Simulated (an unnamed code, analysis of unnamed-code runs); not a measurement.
## V_Mg under the (100) surface of MgS: energy against depth

How does the energy of V_Mg change with depth under the (100) face of MgS? Model: a cell of 72 host atoms with 1 Mg taken out, a symmetric slab with vacuum.

Method: plane-wave PAW DFT, PBE; a slab with vacuum, neutral defects, in the unnamed code.

**1. Starting point**

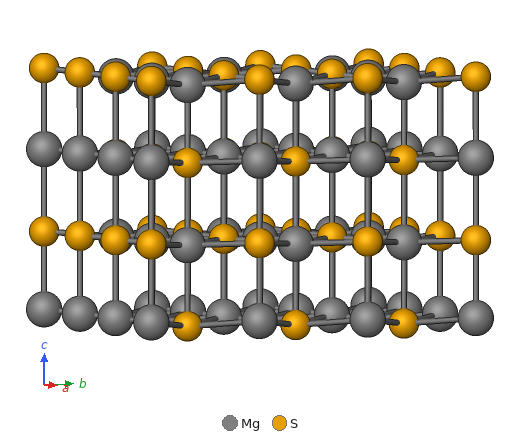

The cell as given, from the side, with the c axis up (magnesium grey, sulfur orange). Some periodic images of atoms are drawn too.

The cell holds 71 atoms: 35 Mg and 36 S. Cell: a = 11.050 Å, b = 11.050 Å, c = 21.000 Å, α = 90.0°, β = 90.0°, γ = 90.0°. It derives from MgS (space group Fm-3m), repeated 3×3×1. Vacuum lies along c. Nearest the centre at fractional (0.667, 0.667, 0.680): S38 at 2.52 Å, S47 at 2.61 Å, S63 at 2.61 Å, S39 at 2.61 Å, S71 at 2.62 Å, Mg43 at 3.54 Å, Mg35 at 3.54 Å, Mg59 at 3.54 Å.

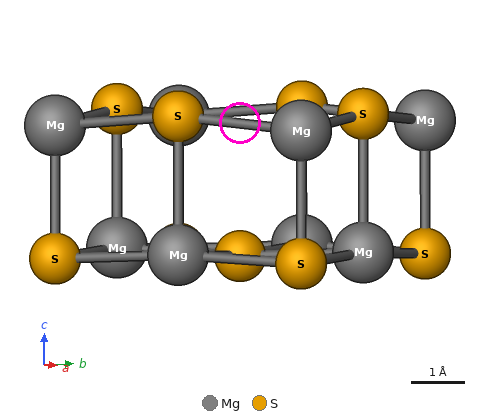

The atoms within 5 Å of the centre. A ring marks the centre wherever it is empty.

As a file:

```xyz
71
Lattice="11.0495 0.0000 0.0000 0.0000 11.0495 0.0000 0.0000 0.0000 21.0000" Properties=species:S:1:pos:R:3
Mg    3.6884    3.6869    9.1075
Mg    1.8499    1.8427    6.7046
Mg    3.6870    3.6847   14.2890
Mg    1.8458    1.8441   11.8876
S     3.6899    3.6861    6.4841
S     1.8474    1.8437    9.2234
S     3.6880    3.6845   11.7693
S     1.8454    1.8430   14.5112
Mg    3.6872    7.3698    9.1052
Mg    1.8455    5.5266    6.7022
Mg    3.6856    7.3678   14.2872
Mg    1.8460    5.5269   11.8842
S     3.6897    7.3681    6.4816
S     1.8467    5.5272    9.2214
S     3.6872    7.3683   11.7680
S     1.8462    5.5255   14.5084
Mg    3.6891   11.0522    9.1092
Mg    1.8487    9.2105    6.7018
Mg    3.6864   11.0520   14.2896
Mg    1.8454    9.2107   11.8846
S     3.6902   11.0513    6.4848
S     1.8464    9.2104    9.2217
S     3.6878   11.0517   11.7700
S     1.8453    9.2085   14.5080
Mg    7.3709    3.6875    9.1052
Mg    5.5322    1.8440    6.7035
Mg    7.3697    3.6851   14.2874
Mg    5.5299    1.8443   11.8865
S     7.3735    3.6862    6.4811
S     5.5301    1.8455    9.2230
S     7.3704    3.6863   11.7682
S     5.5290    1.8421   14.5099
Mg    7.3717    7.3699    9.1063
Mg    5.5319    5.5276    6.7030
Mg    5.5285    5.5276   11.8837
S     7.3740    7.3704    6.4814
S     5.5301    5.5295    9.2224
S     7.3707    7.3701   11.7694
S     5.5287    5.5258   14.5074
Mg    7.3715   11.0533    9.1062
Mg    5.5316    9.2095    6.7034
Mg    7.3710   11.0509   14.2898
Mg    5.5281    9.2105   11.8857
S     7.3725   11.0528    6.4825
S     5.5314    9.2109    9.2227
S     7.3711   11.0531   11.7703
S     5.5278    9.2095   14.5092
Mg   11.0554    3.6848    9.1066
Mg    9.2155    1.8422    6.7031
Mg   11.0515    3.6863   14.2897
Mg    9.2115    1.8453   11.8856
S    11.0561    3.6826    6.4821
S     9.2137    1.8450    9.2227
S    11.0541    3.6865   11.7702
S     9.2123    1.8457   14.5088
Mg   11.0538    7.3687    9.1041
Mg    9.2147    5.5262    6.7012
Mg   11.0528    7.3681   14.2859
Mg    9.2113    5.5283   11.8840
S    11.0554    7.3675    6.4803
S     9.2135    5.5272    9.2210
S    11.0540    7.3694   11.7670
S     9.2113    5.5293   14.5075
Mg   11.0553   11.0526    9.1068
Mg    9.2143    9.2115    6.7033
Mg   11.0540   11.0508   14.2887
Mg    9.2124    9.2117   11.8853
S    11.0565   11.0501    6.4819
S     9.2136    9.2112    9.2226
S    11.0541   11.0536   11.7695
S     9.2128    9.2122   14.5089
```

The cell's shortest repeat is 11.0 Å.

**2. The clean slab**

The slab is cut stoichiometric, symmetric and without a dipole, at the in-plane lattice of the database's bulk structure, and all its atoms relax. Miller indices refer to pymatgen's conventional standard cell, whose axes can be ordered otherwise than in the space-group symbol.

Input file slab/input.yaml:

```yaml
crystal:
  lattice:
    - [3.683174, 0.0, 0.0]
    - [0.0, 3.683174, 0.0]
    - [0.0, 0.0, 21.0]
  atoms:
    - { symbol: Mg, position: [1.0, 1.0, 0.4379905] }
    - { symbol: Mg, position: [0.5, 0.5, 0.3139716] }
    - { symbol: Mg, position: [1.0, 1.0, 0.6860284] }
    - { symbol: Mg, position: [0.5, 0.5, 0.5620095] }
    - { symbol: S, position: [1.0, 1.0, 0.3139716] }
    - { symbol: S, position: [0.5, 0.5, 0.4379905] }
    - { symbol: S, position: [1.0, 1.0, 0.5620095] }
    - { symbol: S, position: [0.5, 0.5, 0.6860284] }
basis:
  ecutwfc: 420
  xc_grid: 2
hamiltonian:
  xc: pbe
  pseudopotentials: { kind: paw, paw: { folder: soft_1 } }
kpoints:
  mp_grid: { grid: [6, 6, 1] }
scf:
  occupations: { method: fermi_dirac, width: 0.01 }
  max_iter: 80
relax:
  f_tol: 0.01
  max_steps: 100
  random_displacement: { amplitude: 0.03, seed: 8506 }
output:
  forces: true
  eigenvalues: true
```

Run with:

```
dft run input.yaml --threads 32 --pin off --max-ram 84787MiB --backend cuda --events-out ev --progress --plain --runs-dir out --max-vram 78GiB
```

Numbers of over 12 decimals in the logs are rounded to 6 here.

What it wrote:

```text
[...]
Engine: dft, aarch64-unknown-linux-gnu
[...]
Pseudopotential: Mg, paw, valence charge 10, recommended cutoff 420 eV (normal), soft_1/Mg.paw
Pseudopotential: S, paw, valence charge 6, recommended cutoff 420 eV (normal), soft_1/S.paw
Functional definition: PBE
[...]
Crystal: 8 atoms, lattice volume = 284.881 Å³
Basis set: ecut = 420 eV, 5591 PW (Γ), exchange–correlation on 50×50×288 points (8 copies of the dense FFT grid, shifted against one another)
Bands: 40, of which v1, the nominal top of the filled ones, is band 32 counted from 1 (31 counted from 0)
[...]
k-points: 20 of 36 (time reversal used)
[...]
Functional: x = pbe(κ = 0.804, μ = 0.219515), c = pbe(β = 0.066725)
SCF iter   1: F=—  HF=-11316.358542 eV  |F-HF|=—  |Δ(HF+E_count)|=         —  Δρ=3.28e-2  dr2=7.01e0  ethr=3.10e-3  ⟨swp⟩=17.4  Hψ=5361  notcnv=0
[...]
SCF iter   5: F=-11314.333154 eV  HF=-11314.333154 eV  |F-HF|=3.53e-8  |Δ(HF+E_count)|=   4.98e-8  Δρ=3.66e-6  dr2=4.76e-8  ethr=1.56e-10  ⟨swp⟩=11.7  Hψ=4501  notcnv=0
SCF 6 converged in 5 iterations: F = -11314.333154 eV  dr2 = 4.76e-8
relax step   6: F+E_penalty+E_count = -11314.33315372 eV  Δ(F+E_penalty+E_count) = -2.431e-4 eV  max|allowed force component| = 4.214e-3 eV/Å  Δτ_max = 0.0088 Å  (5 SCF iters, accepted)
SCF converged after 5 iterations
Free energy (F): -11314.333154 eV
[...]
Fermi energy:    1.732032 eV
--- Per-component energies (eV) ---
[...]
--- Forces (eV/Å), atoms counted from 1 ---
[...]
--- Band table (eV; the first three rows and the last of 20) ---
[...]
--- Relaxed structure (6 steps of the walk, 6 accepted, 0 SCFs on fresh bases) ---
[...]
```

It took 8.4 s on 1 × NVIDIA GB200 with 32 threads of Arm Neoverse V2, shared host; peak memory 1.1 GiB.

Step by step:

```csv
step,energy less that of the first step (eV),largest force component (eV/Å)
1,0.0000,0.6628
2,-0.1385,0.3460
3,-0.1502,0.2336
4,-0.1679,0.0310
5,-0.1687,0.0194
6,-0.1690,0.0042
```

The atoms that moved most (Å, from the sites as typed, ahead of the random displacement, the mean shift of all atoms taken out):

```csv
atom,dx,dy,dz,length
Mg2,0.000,0.000,0.113,0.113
Mg3,0.000,0.000,-0.113,0.113
S5,0.000,0.000,-0.105,0.105
S8,0.000,0.000,0.105,0.105
Mg1,0.000,0.000,-0.086,0.086
Mg4,0.000,0.000,0.086,0.086
S6,0.000,0.000,0.028,0.028
S7,0.000,0.000,-0.028,0.028
```

With the common shift taken out, atoms move by up to 0.11 Å from the bulk-cut sites, and by up to 0.11 Å along the normal.

On a dense mesh the slab's energy differs by under 1 meV an atom, so the sampling is kept; the layers are compared at one sampling, where most of this error should cancel, which was not tested.

**3. Does the supercell reconstruct?**

The clean supercell is relaxed from displaced atoms, since a reconstruction that only the larger cell allows would otherwise be counted to the defect.

Input file pristine.relax/input.yaml:

```yaml
crystal:
  lattice:
    - [11.049522, 0.0, 0.0]
    - [0.0, 11.049522, 0.0]
    - [0.0, 0.0, 21.0]
  atoms:
    - { symbol: Mg, position: [0.33378545, 0.33356242, 0.433711] }
    - { symbol: Mg, position: [0.16711578, 0.16689315, 0.31914859] }
    - { symbol: Mg, position: [0.33374773, 0.33356682, 0.68043823] }
    - { symbol: Mg, position: [0.16712451, 0.16690176, 0.56587572] }
[... 62 atom lines left out ...]
    - { symbol: Mg, position: [1.0004144, 1.00023349, 0.68043823] }
    - { symbol: Mg, position: [0.83379118, 0.83356842, 0.56587572] }
    - { symbol: S, position: [1.00045685, 1.00022264, 0.30874131] }
    - { symbol: S, position: [0.83379593, 0.83355645, 0.43910797] }
    - { symbol: S, position: [1.00047171, 1.00022753, 0.5604788] }
    - { symbol: S, position: [0.83378912, 0.83356367, 0.69084534] }
basis:
  ecutwfc: 420
  xc_grid: 2
hamiltonian:
  xc: pbe
  pseudopotentials: { kind: paw, paw: { folder: soft_1 } }
kpoints:
  mp_grid: { grid: [2, 2, 1] }
scf:
  occupations: { method: fermi_dirac, width: 0.01 }
  max_iter: 80
output:
  forces: true
relax:
  f_tol: 0.015
  max_steps: 80
  random_displacement: { amplitude: 0.05, seed: 8515 }
```

What it wrote:

```text
[...]
Crystal: 72 atoms, lattice volume = 2563.931 Å³
Basis set: ecut = 420 eV, 50155 PW (Γ), exchange–correlation on 150×150×288 points (8 copies of the dense FFT grid, shifted against one another)
Bands: 360, of which v1, the nominal top of the filled ones, is band 288 counted from 1 (287 counted from 0)
[...]
k-points: 4
[...]
SCF 1 converged in 8 iterations: F = -101828.562090 eV  dr2 = 3.44e-6
[...]
relax step   1: F+E_penalty+E_count = -101828.56209027 eV  Δ(F+E_penalty+E_count) = +0.000e0 eV  max|allowed force component| = 4.828e-1 eV/Å  Δτ_max = 0.0000 Å  (8 SCF iters, dr2 threshold 5.63e-6 eV [...]
[...]
SCF 4 converged in 3 iterations: F = -101828.997987 eV  dr2 = 8.99e-8
relax step   4: F+E_penalty+E_count = -101828.99798745 eV  Δ(F+E_penalty+E_count) = -3.047e-7 eV  max|allowed force component| = 8.821e-3 eV/Å  Δτ_max = 0.0000 Å  (3 SCF iters, accepted)
SCF converged after 3 iterations
[...]
```

Run time: 4.2 s. Hardware: 1 × NVIDIA GB200 with 32 threads; peak memory 1.5 GiB; 17 s of CPU time.

Atoms end at most 0.00 Å from the small cell's positions, so the small cell's structure is at least a local minimum.

**4. The defect, layer by layer**

Each layer's defect is relaxed from random displacements, at more than one total moment, because the electrons or holes left behind may pair or not. Layer 1 is shown in full.

Input file layer1_M0.relax/input.yaml:

```yaml
crystal:
  lattice:
    - [11.049522, 0.0, 0.0]
    - [0.0, 11.049522, 0.0]
    - [0.0, 0.0, 21.0]
  atoms:
    - { symbol: Mg, position: [0.33380828, 0.33367411, 0.43368953] }
    - { symbol: Mg, position: [0.16742229, 0.16677186, 0.31926833] }
    - { symbol: Mg, position: [0.33367534, 0.33347441, 0.68042677] }
    - { symbol: Mg, position: [0.16704415, 0.16689599, 0.56607413] }
    - { symbol: S, position: [0.33394421, 0.33359661, 0.30876828] }
    - { symbol: S, position: [0.16719276, 0.16685632, 0.43921017] }
    - { symbol: S, position: [0.33377167, 0.33345705, 0.5604431] }
    - { symbol: S, position: [0.16701175, 0.16679609, 0.6910079] }
    - { symbol: Mg, position: [0.33369462, 0.66698146, 0.43357997] }
    - { symbol: Mg, position: [0.16702409, 0.50016937, 0.3191504] }
    - { symbol: Mg, position: [0.33355226, 0.66679746, 0.68034482] }
    - { symbol: Mg, position: [0.16706984, 0.50019253, 0.56591663] }
    - { symbol: S, position: [0.33392677, 0.66682338, 0.30864781] }
    - { symbol: S, position: [0.16712587, 0.50021841, 0.43911458] }
    - { symbol: S, position: [0.33369778, 0.66684751, 0.56037935] }
    - { symbol: S, position: [0.16708282, 0.50006543, 0.69087436] }
    - { symbol: Mg, position: [0.33387105, 1.00024443, 0.43376927] }
    - { symbol: Mg, position: [0.16730933, 0.833564, 0.3191328] }
    - { symbol: Mg, position: [0.33362259, 1.00022407, 0.68045721] }
    - { symbol: Mg, position: [0.16701103, 0.83358608, 0.56593481] }
    - { symbol: S, position: [0.33396528, 1.0001631, 0.30880045] }
    - { symbol: S, position: [0.16710439, 0.83355483, 0.43912712] }
    - { symbol: S, position: [0.33375045, 1.00019362, 0.56047696] }
    - { symbol: S, position: [0.16700334, 0.83338501, 0.6908563] }
    - { symbol: Mg, position: [0.667082, 0.33372701, 0.43357951] }
    - { symbol: Mg, position: [0.50067185, 0.16688289, 0.31921573] }
    - { symbol: Mg, position: [0.66697171, 0.3335041, 0.68035147] }
    - { symbol: Mg, position: [0.50046126, 0.16690785, 0.56602403] }
    - { symbol: S, position: [0.66731783, 0.33360375, 0.30862326] }
    - { symbol: S, position: [0.50048617, 0.1670252, 0.4391908] }
    - { symbol: S, position: [0.66703239, 0.33361987, 0.56039165] }
    - { symbol: S, position: [0.500384, 0.16671224, 0.6909464] }
    - { symbol: Mg, position: [0.6671534, 0.66699249, 0.43363472] }
    - { symbol: Mg, position: [0.50064794, 0.50025418, 0.3191883] }
    - { symbol: Mg, position: [0.50033922, 0.50025294, 0.56589125] }
    - { symbol: S, position: [0.66736184, 0.66702908, 0.30863749] }
    - { symbol: S, position: [0.50047996, 0.50042767, 0.4391597] }
    - { symbol: S, position: [0.66705787, 0.66700671, 0.56044818] }
    - { symbol: S, position: [0.50036024, 0.50009482, 0.69082964] }
    - { symbol: Mg, position: [0.66713608, 1.00034145, 0.43362911] }
    - { symbol: Mg, position: [0.50061758, 0.8334715, 0.31920984] }
    - { symbol: Mg, position: [0.66709099, 1.00012022, 0.68046565] }
    - { symbol: Mg, position: [0.50030308, 0.83356838, 0.56598569] }
    - { symbol: S, position: [0.66722732, 1.00030058, 0.30868841] }
    - { symbol: S, position: [0.5006009, 0.83360164, 0.43917579] }
    - { symbol: S, position: [0.66709899, 1.00032654, 0.5604903] }
    - { symbol: S, position: [0.50027125, 0.83347793, 0.69091269] }
    - { symbol: Mg, position: [1.0005293, 0.33348312, 0.43364886] }
    - { symbol: Mg, position: [0.83401812, 0.1667193, 0.31919319] }
    - { symbol: Mg, position: [1.00017974, 0.33361603, 0.680461] }
    - { symbol: Mg, position: [0.83365182, 0.16700394, 0.56597987] }
    - { symbol: S, position: [1.00059237, 0.33327752, 0.30867153] }
    - { symbol: S, position: [0.83385515, 0.16697529, 0.4391756] }
    - { symbol: S, position: [1.000413, 0.33363825, 0.56048474] }
    - { symbol: S, position: [0.8337267, 0.16704133, 0.69089329] }
    - { symbol: Mg, position: [1.00038865, 0.66687753, 0.4335285] }
    - { symbol: Mg, position: [0.83394694, 0.50012742, 0.31910651] }
    - { symbol: Mg, position: [1.00030023, 0.66682725, 0.68028105] }
    - { symbol: Mg, position: [0.8336411, 0.50031966, 0.56590478] }
    - { symbol: S, position: [1.00053293, 0.66677352, 0.30858483] }
    - { symbol: S, position: [0.83383533, 0.50021769, 0.43909442] }
    - { symbol: S, position: [1.00040643, 0.66694071, 0.5603346] }
    - { symbol: S, position: [0.83363365, 0.50041132, 0.69083173] }
    - { symbol: Mg, position: [1.00052289, 1.00028262, 0.4336585] }
    - { symbol: Mg, position: [0.83390618, 0.83365913, 0.31920681] }
    - { symbol: Mg, position: [1.00040964, 1.00011765, 0.68041648] }
    - { symbol: Mg, position: [0.83374006, 0.8336708, 0.56596843] }
    - { symbol: S, position: [1.00063473, 1.00005494, 0.30866354] }
    - { symbol: S, position: [0.83384998, 0.83363076, 0.43917036] }
    - { symbol: S, position: [1.00041677, 1.00036595, 0.56045267] }
    - { symbol: S, position: [0.83376932, 0.83371523, 0.69090168] }
basis:
  ecutwfc: 420
  xc_grid: 2
hamiltonian:
  xc: pbe
  pseudopotentials: { kind: paw, paw: { folder: soft_1 } }
kpoints:
  mp_grid: { grid: [2, 2, 1] }
scf:
  occupations: { method: fermi_dirac, width: 0.01 }
  max_iter: 80
output:
  forces: true
relax:
  f_tol: 0.03
  max_steps: 90
  random_displacement: { amplitude: 0.05, seed: 8507 }
```

What it wrote:

```text
[...]
Crystal: 71 atoms, lattice volume = 2563.931 Å³
Basis set: ecut = 420 eV, 50155 PW (Γ), exchange–correlation on 150×150×288 points (8 copies of the dense FFT grid, shifted against one another)
Bands: 354, of which v1, the nominal top of the filled ones, is band 283 counted from 1 (282 counted from 0)
[...]
k-points: 4
[...]
SCF 1 converged in 20 iterations: F = -99899.389560 eV  dr2 = 1.49e-5
[...]
relax step   1: F+E_penalty+E_count = -99899.38955985 eV  Δ(F+E_penalty+E_count) = +0.000e0 eV  max|allowed force component| = 5.784e-1 eV/Å  Δτ_max = 0.0000 Å  (20 SCF iters, dr2 threshold 2.25e-5 eV [...]
[...]
SCF 4 converged in 17 iterations: F = -99900.108028 eV  dr2 = 6.98e-8
[...]
relax step   4: F+E_penalty+E_count = -99900.10802820 eV  Δ(F+E_penalty+E_count) = -2.945e-3 eV  max|allowed force component| = 1.978e-2 eV/Å  Δτ_max = 0.0130 Å  (17 SCF iters, accepted)
SCF converged after 17 iterations
[...]
```

Elapsed: 12 s, on 1 × NVIDIA GB200 with 32 threads; peak memory 1.4 GiB; 33 s of CPU time.

Relaxation path:

```csv
step,energy less that of the first step (eV),largest force component (eV/Å)
1,0.0000,0.5784
2,-0.5907,0.2311
3,-0.7155,0.0371
4,-0.7185,0.0198
```

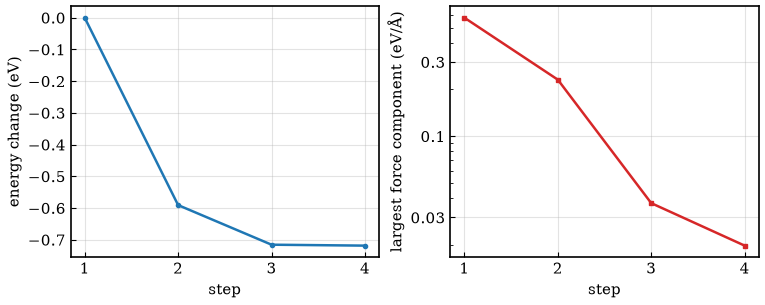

Energy and largest force along the relaxation.

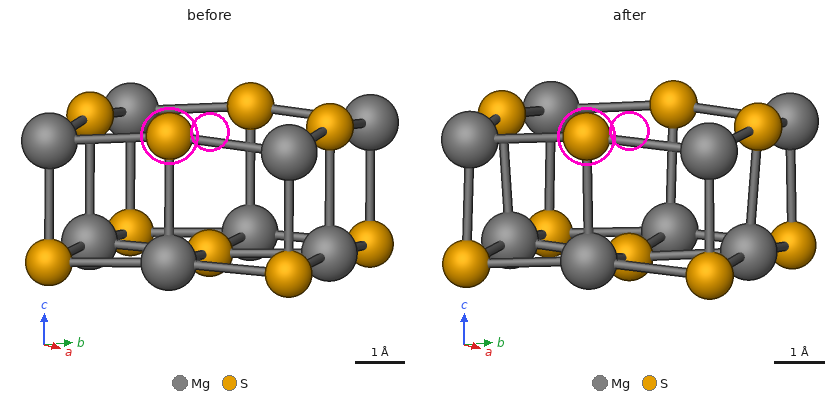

Before and after: the atoms that start within 5 Å of the centre. S63, which moves most, is ringed if it is among them. A ring with no atom in it marks the empty centre.

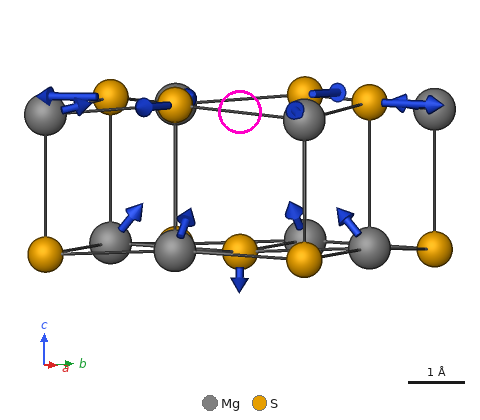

Displacements in the relaxation from the typed sites near the centre, exaggerated, the mean shift taken out; the longest in the cell stands for 0.14 Å. A ring marks the centre wherever it is empty.

The atoms that moved most (Å, from the sites as typed, ahead of the random displacement, the mean shift of all atoms taken out):

```csv
atom,dx,dy,dz,length
S63,0.102,-0.101,0.000,0.143
S47,-0.098,0.102,-0.001,0.141
S71,0.099,0.097,-0.002,0.138
S39,-0.098,-0.097,-0.001,0.138
Mg43,0.037,-0.035,0.055,0.075
Mg35,0.037,0.034,0.055,0.075
Mg67,-0.034,-0.036,0.054,0.073
Mg59,-0.032,0.033,0.057,0.073
```

Neighbours of the ideal centre at the end:

```csv
atom,distance (Å)
S38,2.576
S39,2.745
S63,2.750
S47,2.759
S71,2.760
Mg35,3.468
Mg59,3.471
Mg43,3.475
Mg67,3.480
```

All relaxations:

```csv
layer,depth (Å),moment (μB),outcome,structures computed,largest displacement from the input (Å),time
1,0.22,0,converged,4,0.14,12 s
1,0.22,2,converged,4,0.13,9.7 s
2,2.63,0,converged,5,0.43,9.6 s
2,2.63,2,converged,6,0.42,18 s
```

The relaxation ends 10 meV an atom lower than the displaced start, with a largest force component of 0.020 eV/Å.

[end of part 1 of 2]

[Logs are printed without paths, hosts, clocks, repeated set-up lines and the standing remarks that a program may print on its own settings, such as how far it seeks lower states.]

[Hosts, paths, dates, database ids (printed as entryN), source tags and the programs' standing remarks are cut or masked in the printed files.]

[Maps of the electrostatic potential energy from the unnamed code leave out the sawtooth potential of an applied field or a dipole correction, so their vacuum need not be flat.]
